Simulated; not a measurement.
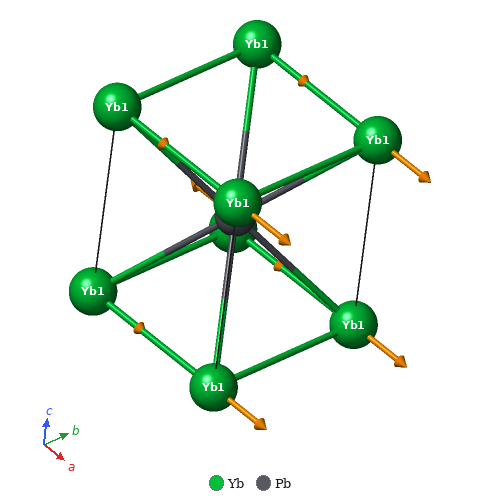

The system is YbPb (P4/mmm, No. 123; 2 atoms in the cell); the picture shows the reference structure; orange arrows give the pattern of the mode. The energy is mapped over a normal mode and a strain (zone-centre modes of the 2-atom cell of this scan) (x along [1 0 0], y along [0 1 0], z along [0 0 1] of the conventional cell). First axis: amplitude of mode 4 (77 cm⁻¹), largest displacement in the unstrained cell. Second axis: strain +e along z and -e/2 along x and y. Nothing is relaxed (the pattern is fixed in fractional coordinates). The grid has 11 × 7 points; 42 points were computed and 35 follow by symmetry. Points are written as (first, second). Energies: meV per cell, counted from the lowest grid point. These are results of an electronic-structure code, DFT PBEsol, scalar-relativistic, plane waves, PAW, not measurements. Settings: cutoff 420 eV, k-mesh 12×12×10 in the order of the run's cell vectors, gaussian smearing 0.15 eV, no spin polarisation.

Its coordinates:

```xyz
2
Lattice="3.5143 0.0000 0.0000 0.0000 3.5143 0.0000 0.0000 0.0000 4.4380" Properties=species:S:1:pos:R:3 pbc="T T T"
Yb    0.0000    0.0000    0.0000
Pb    1.7572    1.7572    2.2190
```

Range: amplitude of mode 4 (77 cm⁻¹), largest displacement in the unstrained cell from −0.208 to 0.208 Å; strain +e along z and -e/2 along x and y from −7.00 to 7.00 %.

### What will the energy surface look like?

The lowest grid point is at (0.000 Å, 0.00 %). It is the only kind of minimum in the scanned range. The highest grid point, (−0.208 Å, −7.00 %), lies 214 meV above the lowest.

```
second ↓, first →  −0.208  −0.166  −0.125  −0.083  −0.042  0.000  0.042  0.083  0.125  0.166  0.208
             7.00     168     128      97      74      60     56     60     74     97    128    168
             4.67     147     103      68      43      28     23     28     43     68    103    147
             2.33     141      92      54      27      11      5     11     27     54     92    141
             0.00     148      95      54      24       6      0      6     24     54     95    148
            −2.33     164     107      62      29      10      3     10     29     62    107    164
            −4.67     187     125      75      40      19     12     19     40     75    125    187
            −7.00     214     146      92      54      31     23     31     54     92    146    214
```

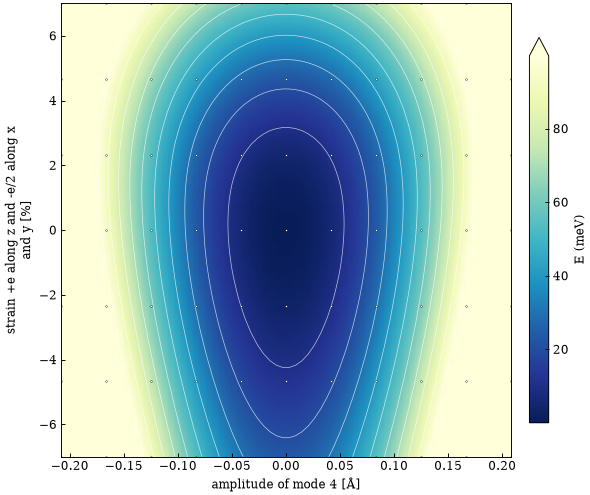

In the figure: a smooth colour map with a few white contour lines, dots at the grid points, one colour for all values above the top of the scale. Between grid points the surface is interpolated.

The whole map (42 points run) took 12 min on 2 threads of Arm Neoverse V2, on a shared host.
